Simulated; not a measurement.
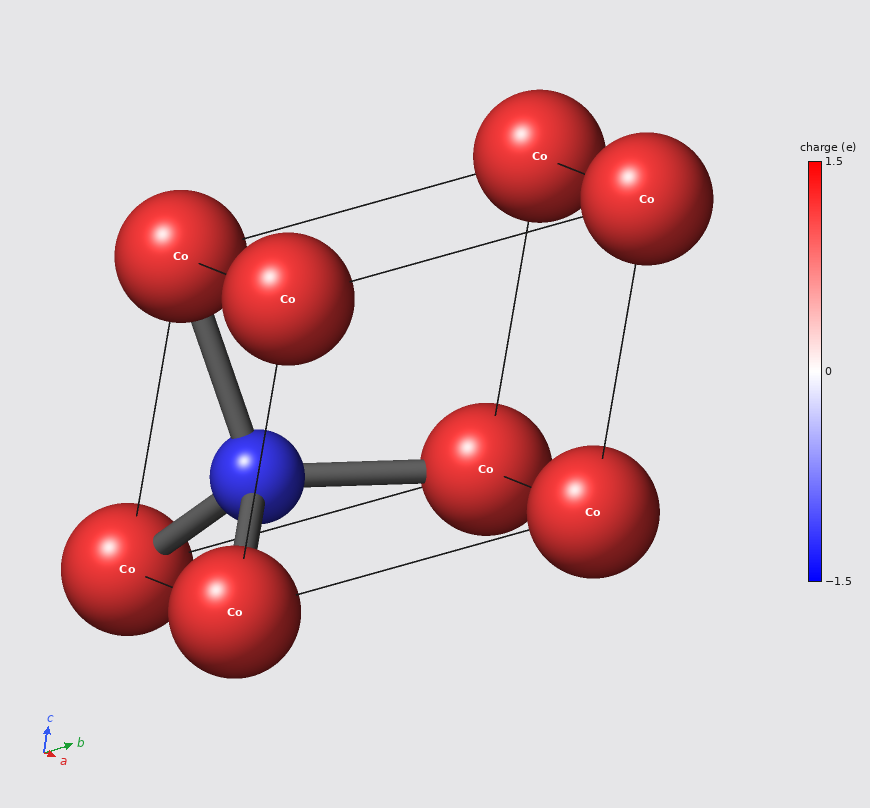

Structure drawing (ball-and-stick), viewed slightly off an axis. The lines enclose the simulation cell; boundary atoms appear with their images. The atoms of this CoO cell are coloured by their Bader charge.

Electronic-structure method: unnamed code, DFT, PAW plane waves, PBE. Parameters: plane waves up to 420 eV, a 9×9×9 grid in reciprocal space, Fermi-Dirac smearing of 0.1 eV, collinear spins. The state is ferromagnetic.

Give the charges by element.

Most positive: Co; most negative: O. Charges: about Co +1.1 e; O -1.1 e.

Where the cell comes from: a generated cell, made by putting these elements into a known structure type (the compound may or may not exist in this form). No relaxation was applied. It went into a calculation with the program.

The run behind this (2 atoms in its input) took 16 s (wall time) on one thread (processor not recorded). The program was a development build.
